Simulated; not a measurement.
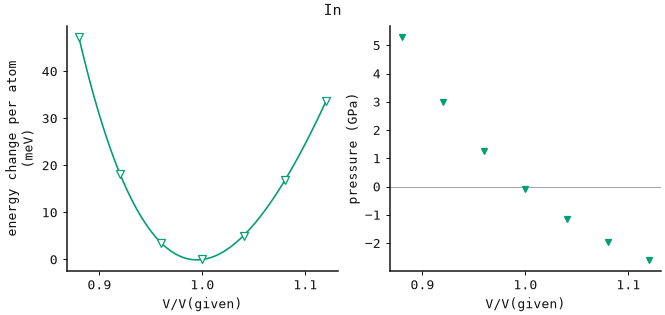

The plot gives the computed energy change per atom and pressure against V/V(given) for In, space group Im-3m (No. 229).

The given structure:
```xyz
1
Lattice="-1.9308 1.9308 1.9308 1.9308 -1.9308 1.9308 1.9308 1.9308 -1.9308" Properties=species:S:1:pos:R:3 pbc="T T T"
In    0.0000    0.0000    0.0000
```

Computed with an electronic-structure code: plane-wave DFT, scalar-relativistic PAW made under PBE with cores redone for the functional, no dispersion; the given relaxed cell is scaled uniformly, energy at zero smearing counts from the unscaled cell, pressure at the given Fermi-Dirac smearing is positive in compression. Level: revPBE, no spin polarisation.

wave cutoff 420 eV; smearing width 0.1 eV; k mesh 13×13×13.

V(given) is 28.79 Å³/atom.

> Give the fitted equation-of-state parameters.

A third-order Birch–Murnaghan fit gives V0 = 28.64 Å³/atom, B0 = 30.6 GPa and B′ = 5.4.

> Read off the course of the pressure.

It falls from 5.29 GPa at V/V(given) 0.88 to −2.59 GPa at 1.12, and changes sign near 1.00.

Time and hardware: 7 timed runs behind this (revPBE equation of state) needed 0.72 to 1.1 s of wall time each (median 0.73 s), on 2 threads (processor not recorded). The program was a development build.
